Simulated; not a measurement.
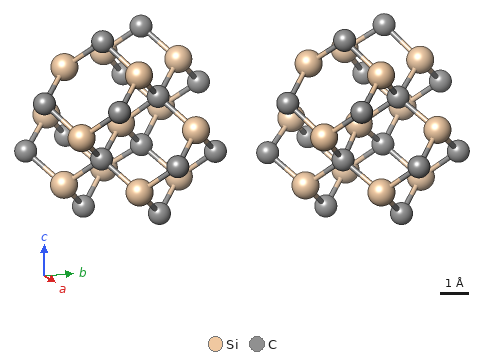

Two geometries of a defect cell of composition Si32C31, drawn at one scale. One is the start of a relaxation, the other its converged end. A ball-and-stick model of the atoms within 4.2 Å of the atom that moves most (axes of the cell of the calculation (origin shifted)), seen slightly off an axis.

The calculation used DFT, PBEsol, PAW, plane waves. Settings: plane-wave cutoff 420 eV; k-point mesh 1 × 1 × 1; mesh shifted by (0.25, 0.25, 0.25); no spin polarisation; atoms relaxed in a fixed cell; force threshold 0.03 eV/Å; at most 80 steps.

### Which geometry has the lower energy?

The right one is the relaxed one. The atom that moves furthest is a Si atom (0.18 Å along [−3 −3 −1]). By element the largest moves are Si 0.18 Å, C 0.12 Å. The cell doesn't change. Near-neighbour distances that change, for instance: C–Si 1.884 → 1.981 Å, C–Si 1.903 → 1.962 Å, C–Si 1.917 → 1.860 Å, C–Si 1.924 → 1.875 Å. Bond angles that change, for instance: C–Si–C 110.5° → 104.1°, Si–C–Si 109.7° → 104.2°, C–Si–C 108.8° → 104.1°. Over 8 geometry steps the energy falls by 1.153 eV per cell of the calculation. The largest force component goes from 1.8 to 0.018 eV/Å.

The PBEsol relaxation behind this (63 atoms in its input) took 4.4 s (wall time) on one NVIDIA GB200 GPU, with 8 threads of Arm Neoverse V2. Command: `dft run in.yaml --threads 8 --pin off --max-ram 118750MiB --runs-dir r --events-out ev --progress --plain --backend cuda --devices 0, --max-vram 170GiB`. The host was shared with other jobs. The program was a development build.
